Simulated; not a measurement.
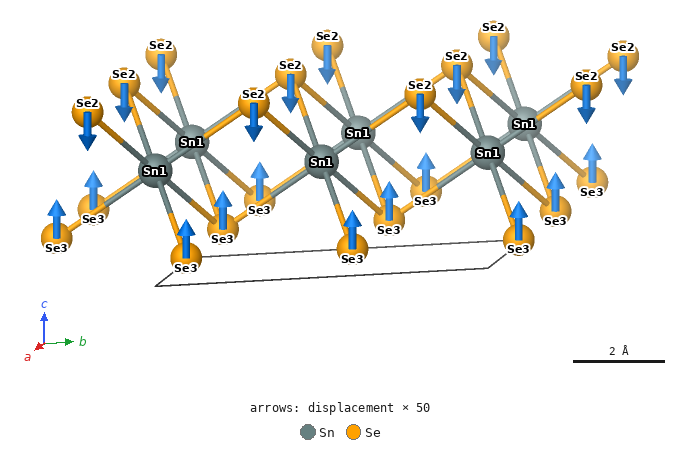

This is a relaxation of a slab of composition SnSe2. The starting structure is drawn; blue arrows show the displacements (the part carried along by the change of the cell is left out), magnified 50 times.

The picture is a ball-and-stick view of the 1 × 2 repeat of the cell, outlined in the plane, without the vacuum, seen slightly off an axis.

Level of theory: DFT, LDA, plane waves, PAW. Set-up: plane-wave cutoff 420 eV; k-point mesh 12 × 12 × 1; occupations fermi dirac; smearing width 0.02 eV; no spin polarisation; cell and atoms relaxed; force threshold 0.005 eV/Å.

### What did the optimiser do to the structure, and how much energy did it gain?

The energy falls by 63.5 meV per cell of the calculation in 3 accepted moves (5 points after the start). The largest force component goes from 0.46 to 0.00042 eV/Å. The line search rejected the trial step at point 1 of the run, counted from 0. At 1 point the geometry stayed and the basis and grid were re-selected for the new cell (energy shift of 1.0 meV per cell of the calculation at most each time). The largest moves, 0.018 Å, are those of Se2 and Se3. Se3 goes along the normal (+c). Sn stays in place. In the plane the drawn cell goes a 3.866 → 3.769 Å (−2.5 %), b 7.732 → 7.539 Å (−2.5 %). Among the contacts that change: Sn1–Se2 2.744 → 2.688 Å.

The LDA relaxation behind this (3 atoms in its input) took 98 s of wall time on one NVIDIA H100 GPU, with 2 threads of AMD EPYC 7R13 (Zen 3). The host was shared with other jobs. The program was a development build.
